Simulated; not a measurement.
**Al₃₂H: geometry relaxation (part 1 of 2)**

System: Al₃₂H (defect cell, 33 atoms in the cell).
Method: DFT PBE-D3(BJ), scalar-relativistic, plane waves, PAW, no spin polarisation.

It belongs to a series of runs on one base structure; here: end point B relaxed.

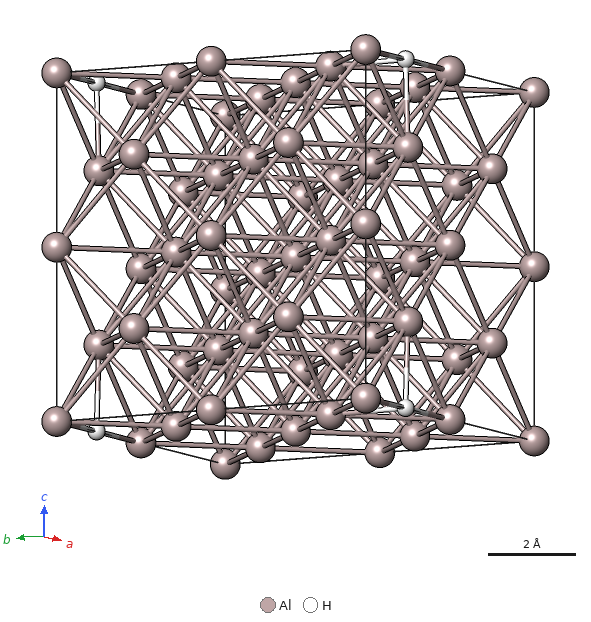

Figure 1. The starting structure (ball-and-stick view of the cell of the calculation, seen at an oblique angle).

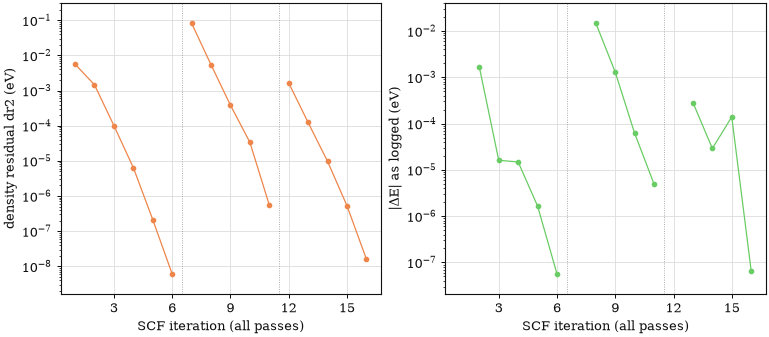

Figure 2. Convergence of the self-consistent field: density residual dr2 and size of the energy change against the SCF iteration. The dotted lines part the SCF passes of the relaxation: geometry steps, rejected trials and re-solves on a re-selected basis. The passes take 6, 5 and 5 iterations.

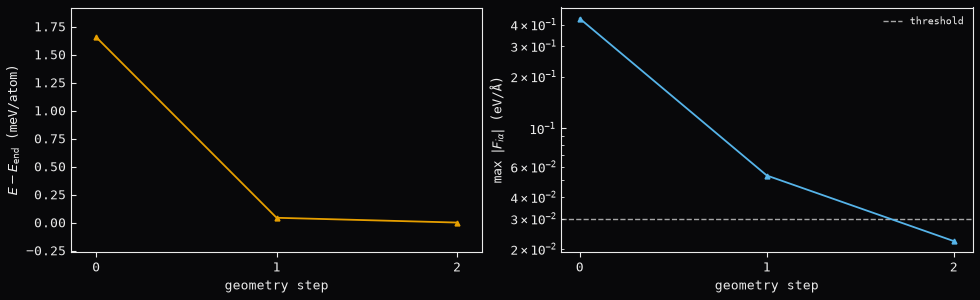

Figure 3. Progress of the relaxation, step by step (the first geometry is step 0 here and step 1 in the log).

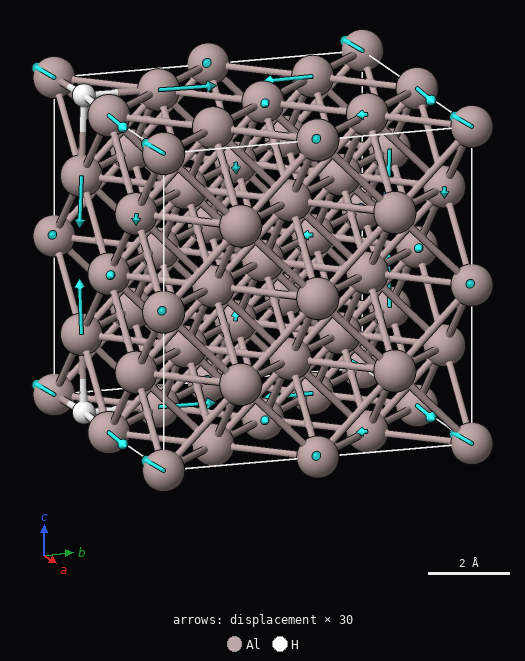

Figure 4. The starting structure with the displacements as teal arrows, magnified 30 times (ball-and-stick view of the cell of the calculation, seen slightly off an axis). After 2 geometry steps the energy has fallen by 1.7 meV per atom. Largest force component: 0.43 eV/Å at the start, 0.022 eV/Å at the end. Al5 moves most: 0.051 Å. Largest moves by element: Al 0.051 Å, H 0.006 Å. The lattice vectors keep their values. Among the contacts that change: Al5–Al8 2.864 → 2.936 Å, Al15–Al23 2.864 → 2.926 Å, Al5–H33 1.964 → 2.021 Å, Al8–H33 2.000 → 2.051 Å. (Atoms are counted from 1 in the order of the input.)

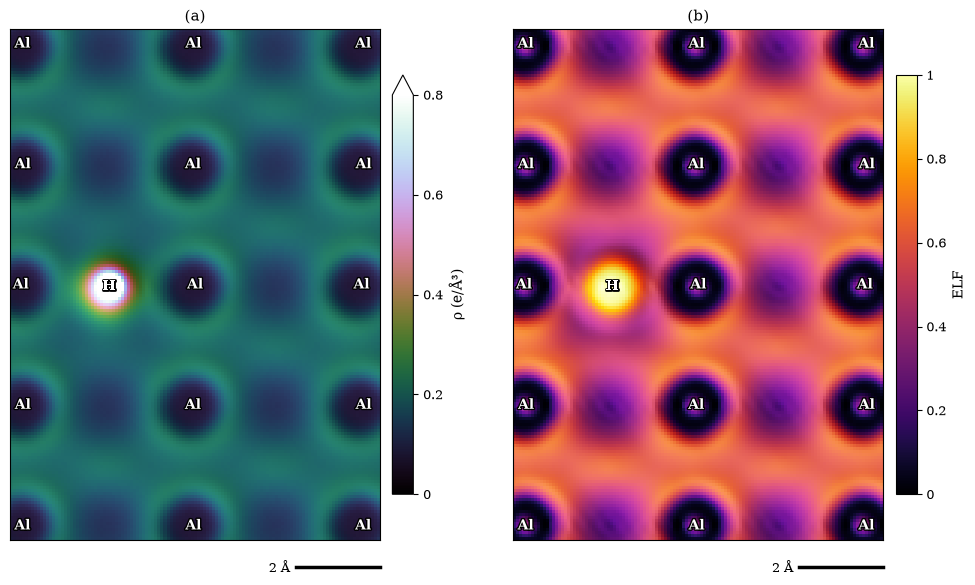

Figure 5. (a) valence pseudo-density; (b) ELF on the (110) plane of the calculation cell. The section cuts through Al and H sites. Al–Al (2.86 Å): the density is about 0.2 e/Å³ at the midpoint; the ELF peaks at about 0.65 between the atoms. Al–Al (2.86 Å): ρ at the midpoint is about 0.2 e/Å³; the ELF peaks at about 0.65 between the atoms. Away from the nuclei the density in this plane falls to 0.11 e/Å³ at its lowest. The plotted fields are those of the smooth pseudo-waves, so they aren't physical inside the PAW spheres.

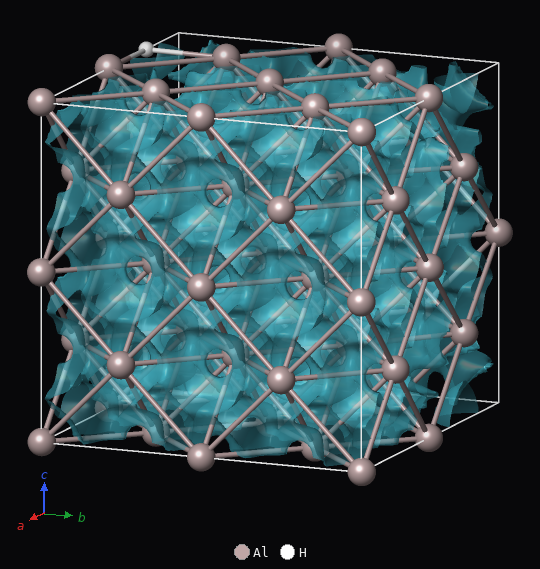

Figure 6. Isosurface of the electron localisation function at 0.55 (cyan), seen slightly off an axis. Only the valence region is drawn (cores and ρ < 0.01 e/Å³ removed). Sticks mark near contacts. The outline is the calculation cell. The ELF exceeds this value in one region around a hydrogen nucleus and one network that runs through the whole crystal, counted in one cell of 33 atoms.  Values along some short contacts: Al–Al (2.84 Å): the ELF peaks at about 0.65 between the atoms.

The input that produced these results follows, with the program's output.

### Input file
```yaml
crystal:
  lattice:
    - [8.1, 0.0, 0.0]
    - [0.0, 8.1, 0.0]
    - [0.0, 0.0, 8.1]
  atoms:
    - { symbol: Al, position: [0.5, 0.0, 0.0] }
    - { symbol: Al, position: [0.75, 0.25, 0.0] }
    - { symbol: Al, position: [0.75, 0.0, 0.25] }
    - { symbol: Al, position: [0.0, 0.0, 0.0] }
    - { symbol: Al, position: [0.25, 0.25, 0.0] }
    - { symbol: Al, position: [0.5, 0.5, 0.0] }
    - { symbol: Al, position: [0.75, 0.75, 0.0] }
    - { symbol: Al, position: [0.25, 0.0, 0.25] }
    - { symbol: Al, position: [0.5, 0.25, 0.25] }
    - { symbol: Al, position: [0.75, 0.5, 0.25] }
    - { symbol: Al, position: [0.5, 0.0, 0.5] }
    - { symbol: Al, position: [0.75, 0.25, 0.5] }
    - { symbol: Al, position: [0.75, 0.0, 0.75] }
    - { symbol: Al, position: [0.0, 0.5, 0.0] }
    - { symbol: Al, position: [0.25, 0.75, 0.0] }
    - { symbol: Al, position: [0.0, 0.25, 0.25] }
    - { symbol: Al, position: [0.25, 0.5, 0.25] }
    - { symbol: Al, position: [0.5, 0.75, 0.25] }
    - { symbol: Al, position: [0.0, 0.0, 0.5] }
    - { symbol: Al, position: [0.25, 0.25, 0.5] }
    - { symbol: Al, position: [0.5, 0.5, 0.5] }
    - { symbol: Al, position: [0.75, 0.75, 0.5] }
    - { symbol: Al, position: [0.25, 0.0, 0.75] }
    - { symbol: Al, position: [0.5, 0.25, 0.75] }
    - { symbol: Al, position: [0.75, 0.5, 0.75] }
    - { symbol: Al, position: [0.0, 0.75, 0.25] }
    - { symbol: Al, position: [0.0, 0.5, 0.5] }
    - { symbol: Al, position: [0.25, 0.75, 0.5] }
    - { symbol: Al, position: [0.0, 0.25, 0.75] }
    - { symbol: Al, position: [0.25, 0.5, 0.75] }
    - { symbol: Al, position: [0.5, 0.75, 0.75] }
    - { symbol: Al, position: [0.0, 0.75, 0.75] }
    - { symbol: H, position: [0.25029194, 0.00757032, 1.00316236] }
basis:
  ecutwfc: 420.0
kpoints:
  mp_grid: { grid: [3, 3, 3] }
hamiltonian:
  xc: pbe
  dispersion: d3bj
scf:
  occupations: { method: fermi_dirac, width: 0.05 }
  lower_state_search: "off"
relax:
  f_tol: 0.03
  max_steps: 60
  adjacent_minimum: "off"
output:
  write_density: true
  write_potential: true
  elf: true
  volumetric_format: npy
```

Command:
```bash
dft run input.yaml --threads 4 --pin off --max-ram 10240MiB --backend cpu --events-out ev --progress --plain --runs-dir out
```

### Log
```
Engine: dft, x86_64-unknown-linux-gnu
Pseudopotentials: kind: paw
Pseudopotential: Al, paw, valence charge 3, recommended cutoff 420 eV (normal), Al.paw
Pseudopotential: H, paw, valence charge 1, recommended cutoff 420 eV (normal), H.paw
Functional definition: PBE
  parameter kappa = 0.804
  parameter beta = 0.06672455060314922
  exchange = pbe_x(kappa = kappa, mu = beta*pi^2/3)
  correlation = pbe_c(beta = beta)
Crystal: 33 atoms, lattice volume = 531.441 Å³
Basis set: ecut = 420 eV, 10395 PW (Γ), exchange–correlation on 120×120×120 points (8 copies of the dense FFT grid, shifted against one another)
Bands: 82, of which v1, the nominal top of the filled ones, is band 49 counted from 1 (48 counted from 0)
Symmetry: 1 space group operations
Space group: P1 (ITA 1), of the structure as read, at distance tolerance 8.1e-5 Å
k-points: 14 of 27 (time reversal used)
Non-local potential: Al, projectors of the file, l = 0: 2, l = 1: 2, l = 2: 1
Non-local potential: H, projectors of the file, l = 0: 2, l = 1: 1
PAW form: soft (Blöchl's): semilocal exchange-correlation on the pseudo side does not see the compensation charge
PAW one-centre angular grid: Al, 110 points (default); XC on 64 Gauss nodes
PAW one-centre angular grid: H, 110 points (default); XC on 64 Gauss nodes
Initial density: superposition of atomic densities (neutral atoms: chi_scale 0, normalization atom), corrected by the library's trained network
Initial wavefunctions: pseudopotential atomic-orbital guess
Functional: x = pbe(κ = 0.804, μ = 0.2195149727645171), c = pbe(β = 0.06672455060314922)
SCF iter   1: F=—  HF=-17226.743161 eV  |F-HF|=—  |Δ(HF+E_count)|=         —  Δρ=8.56e-4  dr2=5.63e-3  ethr=1.77e-3  ⟨swp⟩=5.0  Hψ=4833  notcnv=0  defer=118
preconditioner: auto → Resta (q_TF=auto, 2.055 Å⁻¹)  ε∞=6.3  [insulator: Δε(μ)=0.264 eV  Ē_g=6.890 eV  σ=0.050 eV  W_gap=0.87  n_scr=80 (ndim 8)  ℏωp=15.9 eV  f_vac=0.000  D(μ)=4.26/eV (n_scr^D=18)  ε∞_Penn≈6.3]
SCF iter   2: F=—  HF=-17226.744835 eV  |F-HF|=—  |Δ(HF+E_count)|=   1.67e-3  Δρ=4.57e-4  dr2=1.46e-3  ethr=5.80e-6  ⟨swp⟩=2.4  Hψ=1839  notcnv=0  defer=181
SCF iter   3: F=—  HF=-17226.744819 eV  |F-HF|=—  |Δ(HF+E_count)|=   1.61e-5  Δρ=7.10e-5  dr2=1.01e-4  ethr=1.50e-6  ⟨swp⟩=2.1  Hψ=1522  notcnv=0  defer=181
iter 4 did not close the SCF: its close was put off for the readings that it lacked (scf_convergence_deferred on its scf_iter line)
SCF iter   4: F=-17226.744801 eV  HF=-17226.744805 eV  |F-HF|=3.49e-6  |Δ(HF+E_count)|=   1.48e-5  Δρ=2.97e-5  dr2=6.42e-6  ethr=1.04e-7  ⟨swp⟩=1.9  Hψ=1082  notcnv=0  defer=181
iter 5 did not close the SCF: its close was put off for the readings that it lacked (scf_convergence_deferred on its scf_iter line)
SCF iter   5: F=-17226.744803 eV  HF=-17226.744803 eV  |F-HF|=1.66e-7  |Δ(HF+E_count)|=   1.65e-6  Δρ=3.89e-6  dr2=2.14e-7  ethr=6.62e-9  ⟨swp⟩=2.9  Hψ=1496  notcnv=0  defer=181
SCF iter   6: F=-17226.744803 eV  HF=-17226.744803 eV  |F-HF|=3.64e-9  |Δ(HF+E_count)|=   5.64e-8  Δρ=9.08e-7  dr2=6.08e-9  ethr=2.20e-10  ⟨swp⟩=5.6  Hψ=5395  notcnv=0
SCF 1 converged in 6 iterations: F = -17226.744803 eV  dr2 = 6.08e-9
  greatest PAW one-centre occupation: 0.453 electrons in one spin orbital (limit 2), on the Al atom at site 14 (counted from 0), in its partial waves of l = 0
relax step   1: F+E_penalty+E_count = -17226.74480291 eV  Δ(F+E_penalty+E_count) = +0.000e0 eV  max|allowed force component| = 4.337e-1 eV/Å  Δτ_max = 0.0000 Å  (6 SCF iters, dr2 threshold 2.25e-5 eV, accepted)
Initial density: handed on by an earlier stage of this run
Initial wavefunctions: those handed on with the density
iter 1 solved again at ethr=8.96e-5 eV; its pass at ethr=3.10e-3 eV (dr2=8.70e-2 eV) is discarded
SCF iter   1: F=—  HF=-17226.814229 eV  |F-HF|=—  |Δ(HF+E_count)|=         —  Δρ=1.68e-3  dr2=8.29e-2  ethr=8.96e-5  ⟨swp⟩=1.1  Hψ=3605  notcnv=0  defer=262
preconditioner: auto → Resta (q_TF=auto, 2.055 Å⁻¹)  ε∞=6.3  [insulator: Δε(μ)=0.269 eV  Ē_g=6.887 eV  σ=0.050 eV  W_gap=0.87  n_scr=80 (ndim 8)  ℏωp=15.9 eV  f_vac=0.000  D(μ)=4.07/eV (n_scr^D=18)  ε∞_Penn≈6.3]
SCF iter   2: F=—  HF=-17226.799391 eV  |F-HF|=—  |Δ(HF+E_count)|=   1.48e-2  Δρ=5.94e-4  dr2=5.45e-3  ethr=8.54e-5  ⟨swp⟩=2.0  Hψ=1132  notcnv=0  defer=262
SCF iter   3: F=—  HF=-17226.798097 eV  |F-HF|=—  |Δ(HF+E_count)|=   1.29e-3  Δρ=2.23e-4  dr2=3.86e-4  ethr=5.62e-6  ⟨swp⟩=2.2  Hψ=1385  notcnv=0  defer=262
SCF iter   4: F=—  HF=-17226.798036 eV  |F-HF|=—  |Δ(HF+E_count)|=   6.15e-5  Δρ=7.90e-5  dr2=3.40e-5  ethr=3.98e-7  ⟨swp⟩=2.7  Hψ=1603  notcnv=0  defer=262
SCF iter   5: F=-17226.798030 eV  HF=-17226.798031 eV  |F-HF|=1.90e-7  |Δ(HF+E_count)|=   4.91e-6  Δρ=9.68e-6  dr2=5.60e-7  ethr=1.21e-8  ⟨swp⟩=8.3  Hψ=5625  notcnv=0
SCF 2 converged in 5 iterations: F = -17226.798030 eV  dr2 = 5.60e-7
relax step   2: F+E_penalty+E_count = -17226.79803041 eV  Δ(F+E_penalty+E_count) = -5.323e-2 eV  max|allowed force component| = 5.339e-2 eV/Å  Δτ_max = 0.0548 Å  (5 SCF iters, dr2 threshold 1.18e-5 eV, accepted)
SCF iter   1: F=—  HF=-17226.799889 eV  |F-HF|=—  |Δ(HF+E_count)|=         —  Δρ=2.44e-4  dr2=1.66e-3  ethr=1.70e-5  ⟨swp⟩=2.8  Hψ=2355  notcnv=0  defer=274
preconditioner: auto → Resta (q_TF=auto, 2.055 Å⁻¹)  ε∞=6.3  [insulator: Δε(μ)=0.269 eV  Ē_g=6.888 eV  σ=0.050 eV  W_gap=0.87  n_scr=80 (ndim 8)  ℏωp=15.9 eV  f_vac=0.000  D(μ)=4.10/eV (n_scr^D=18)  ε∞_Penn≈6.3]
SCF iter   2: F=—  HF=-17226.799605 eV  |F-HF|=—  |Δ(HF+E_count)|=   2.85e-4  Δρ=1.02e-4  dr2=1.24e-4  ethr=1.71e-6  ⟨swp⟩=1.1  Hψ=1331  notcnv=0  defer=274
SCF iter   3: F=—  HF=-17226.799576 eV  |F-HF|=—  |Δ(HF+E_count)|=   2.90e-5  Δρ=3.80e-5  dr2=9.75e-6  ethr=1.28e-7  ⟨swp⟩=2.4  Hψ=1268  notcnv=0  defer=274
SCF iter   4: F=—  HF=-17226.799437 eV  |F-HF|=—  |Δ(HF+E_count)|=   1.39e-4  Δρ=1.05e-5  dr2=5.34e-7  ethr=1.01e-8  ⟨swp⟩=2.3  Hψ=1401  notcnv=0  defer=274
SCF iter   5: F=-17226.799437 eV  HF=-17226.799437 eV  |F-HF|=7.74e-9  |Δ(HF+E_count)|=   6.57e-8  Δρ=1.48e-6  dr2=1.63e-8  ethr=1.03e-10  ⟨swp⟩=7.2  Hψ=4895  notcnv=0
SCF 3 converged in 5 iterations: F = -17226.799437 eV  dr2 = 1.63e-8
relax step   3: F+E_penalty+E_count = -17226.79943688 eV  Δ(F+E_penalty+E_count) = -1.406e-3 eV  max|allowed force component| = 2.223e-2 eV/Å  Δτ_max = 0.0075 Å  (5 SCF iters, accepted)
NSCF: frozen V_eff on 14 k-points
the band table was solved once a step of the walk had ended and its energy, with any forces and stress, was formed, with the checks that follow a solve (6906 applications of the Hamiltonian). They found nothing against the state; the energy, forces and stress were not computed again (output.eigenvalues in the input reference)
SCF converged after 5 iterations
Free energy (F): -17226.799437 eV
Harris-Foulkes:  -17226.799437 eV  (|F-HF|=7.74e-9)
Internal energy: -17226.754615 eV  (E = F + TS)
E sigma→0 (E₀):  -17226.777026 eV
Entropy (-TS):   -0.044822 eV (-1.358 meV/atom)
Fermi energy:    7.809539 eV
--- Per-component energies (eV) ---
  E_band       = 335.179815
  E_kinetic    = 740.284867
  E_local      = 302.758451  (includes V_loc(G=0)·N_el)
  E_nonlocal   = 332.775554
  E_hartree    = 7.632326
  E_xc         = -1280.513028
  E_vxc        = -938.340218  (∫ρ·V_xc dr)
  E_paw        = -14955.034115  (= ΣΔE_a)
  E_vpaw       = -117.562326  (= ΣTr[D̂ρ^β])
  E_aug_tail   = -0.001153  (compensation charges beyond the density's cutoff)
  E_ewald      = -2363.821288
  E_disp       = -10.836231  (pairwise vdW)
  E_smearing   = -0.044822  (= −TS)
  E_closure    = 0.000000  (closes the sum)
  Σ components = -17226.799437   (vs F -17226.799437, Δ=0.00e0)
```

Run time: the PBE-D3(BJ) relaxation behind this (33 atoms in its input) took 24 s on 4 threads of AMD EPYC 9R14 (Zen 4), with a peak memory of 1.5 GiB. The host was shared, and the program was a development build.
